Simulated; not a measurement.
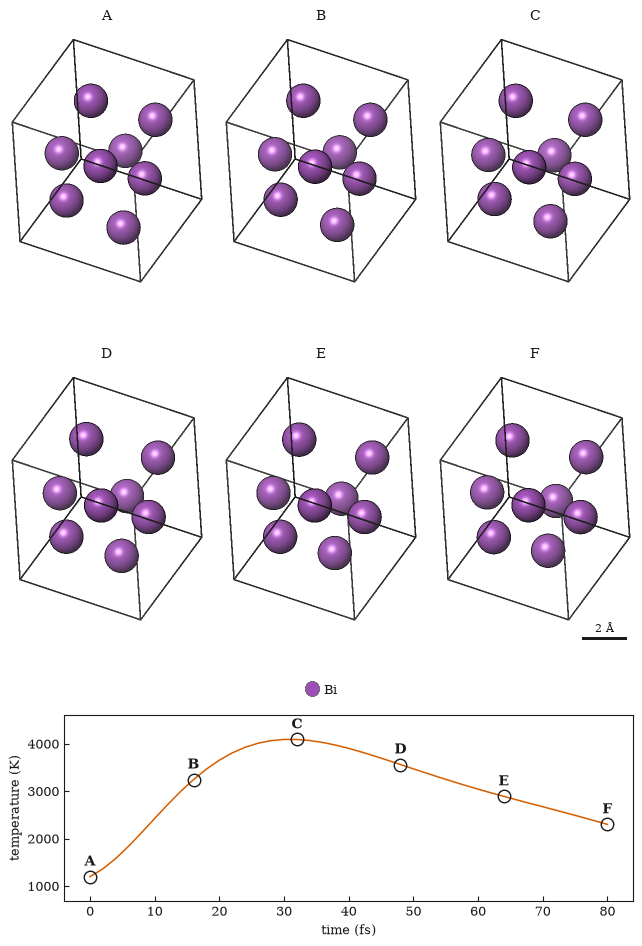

Molecular dynamics of an 8-atom cell of Bi, 80 fs long. Frames (A at 0 fs, B at 16 fs, C at 32 fs, D at 48 fs, E at 64 fs, F at 80 fs) and the history of the run. A spheres-only model of the simulation cell, seen from a free direction.

Computed with an electronic-structure code, DFT, PAW plane waves, PBE. Set-up: plane-wave cutoff 420 eV; k-point mesh 3 × 2 × 3; Fermi-Dirac smearing 0.05 eV; Nosé-Hoover thermostat (NVT); set temperature 1200 K; time step 2 fs.

What happens in this trajectory?

In the second half of the run the atoms are, in the root-mean-square, this far from where they began (common drift taken out): Bi 0.34 Å. The run lasts only 80 fs, too short to tell vibration from diffusion. Over the second half the temperature averages 3076 K (spread ±486 K). That is above the set 1200 K, because the structure releases potential energy faster than the thermostat removes it. The potential energy in the second half lies on average 414 meV per atom below the first frame. The first frame is far from relaxed (forces up to 13.6 eV/Å), so much of the motion is the structure settling.

Limits of the set-up: the k-point mesh may be coarse for a cell with partly filled bands.

Time and hardware: the run behind this (8 atoms in its input) took 7.7 min of wall time on 2 threads (processor not recorded). Command: `dft run input.yaml --threads 2 --pin off --max-ram 2560MiB --backend cpu --events-out ev --progress --plain --runs-dir out`. The program was a development build.
